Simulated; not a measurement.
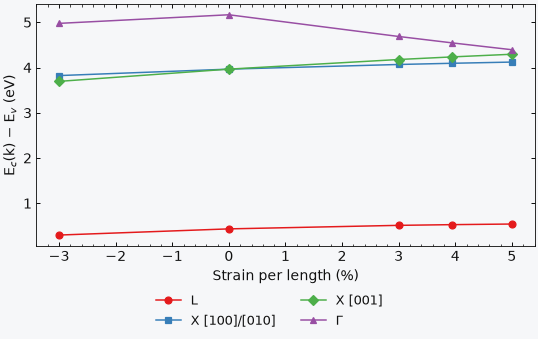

Lowest conduction level at each named k point, counted from the valence-band top at L.

System: rocksalt PbS, space group Fm-3m (No. 225), 2 atoms in the primitive cell, relaxed with r2SCAN; unstrained, cubic a = 5.974 Å. The cell is strained along z with the other two lengths held; symmetry fixes the atoms. Points keep the names of the unstrained cell; those that the strain makes unlike carry their directions on the cubic axes x, y, z. Level of theory: PBE, built-in PAW set, no spin polarisation, no spin-orbit coupling, 8×8×8 k mesh, 420 eV cutoff.

Q: How does the strain split the X points of the conduction band?

A: Unstrained, the X points are equivalent. At +5 % the lowest conduction level is 4.12 eV at X [100]/[010] and 4.29 eV at X [001] above the valence top, a splitting of 0.17 eV, or 35 meV for each 1 % of strain on average.

Q: Which of these conduction levels is lowest, and does that change?

A: The lowest is the one at L, over the whole range, so among these points the gap stays direct.

The values:
```
 strain  L (eV)  X [100]/[010] (eV)  X [001] (eV)  Γ (eV)
   −3 %    0.30                3.82          3.69    4.98
    0 %    0.43                3.97          3.97    5.17
   +3 %    0.51                4.07          4.18    4.69
+3.95 %    0.53                4.09          4.24    4.54
   +5 %    0.54                4.12          4.29    4.39
```

Spin-orbit coupling is left out, which matters for Pb and can close so small a gap.

Time and hardware: 5 timed runs behind this (PBE single point; inputs of 2 atoms) needed 1.8 to 3.8 s of wall time each (median 3 s), on 2 to 4 threads of Arm Neoverse N1 or Arm Neoverse V1 (where recorded). Launch command of the longest: `dft run input.yaml --threads 4 --pin off --max-ram 3686MiB --backend cpu --events-out ev --progress --plain --runs-dir out`. Some hosts were shared, and the program was a development build.
